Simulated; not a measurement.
```yaml
crystal:
  lattice:
    - [6.04902, 0.00000, 0.00000]
    - [0.00000, 0.00000, -6.04902]
    - [0.00000, 6.04902, 0.00000]
  atoms:
    - { symbol: Sn, position: [0.50000, 0.50000, 0.00000] }
    - { symbol: Sn, position: [0.00000, 0.50000, 0.50000] }
    - { symbol: Sn, position: [0.00000, 0.00000, 0.00000] }
    - { symbol: Sn, position: [0.50000, 0.00000, 0.50000] }
    - { symbol: Ge, position: [0.25000, 0.75000, 0.25000] }
    - { symbol: Ge, position: [0.75000, 0.75000, 0.75000] }
    - { symbol: Ge, position: [0.75000, 0.25000, 0.25000] }
    - { symbol: Ge, position: [0.25000, 0.25000, 0.75000] }
```

Space group F-43m; started from the zincblende prototype, which need not be the ambient phase; changed on purpose from its base cell (hydrostatic strain -1.3%); computed pressure about 2 GPa in this cell.

Theory: DFT, r2SCAN, plane waves, PAW.

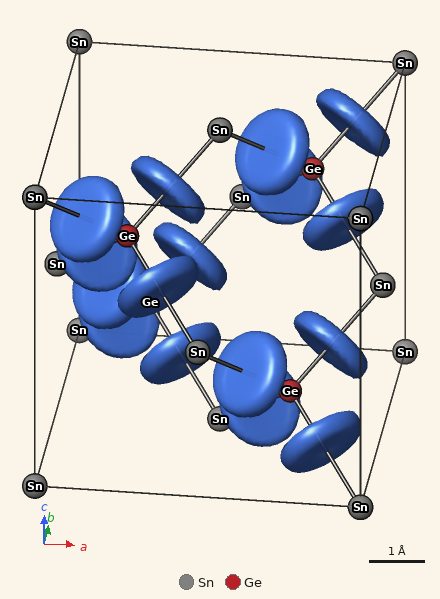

SnGe. Isosurface of the ELF at 0.6 (blue), seen at an oblique angle. Only the valence region is drawn (cores and ρ < 0.01 e/Å³ removed). Sticks mark near contacts.

In a PAW calculation such maps are meaningful between the atoms, not at the nuclei.

Where are the electrons localised?

Answer. The surface consists of 16 regions between bonded Ge–Sn atoms (shared pairs), counted in one cell of 8 atoms. Any copies at cell faces, edges or corners count once.

Values along some short contacts:
Sn–Ge (2.62 Å): the ELF peaks at about 0.75 between the atoms.

Timing: the r2SCAN single point behind this (2 atoms in its input) needed 1.6 s of wall time on 4 threads (processor not recorded). Command: `dft run input.yaml --threads 4 --pin off --max-ram 3686MiB --backend cpu --events-out ev --progress --plain --runs-dir out`. The program was a development build.
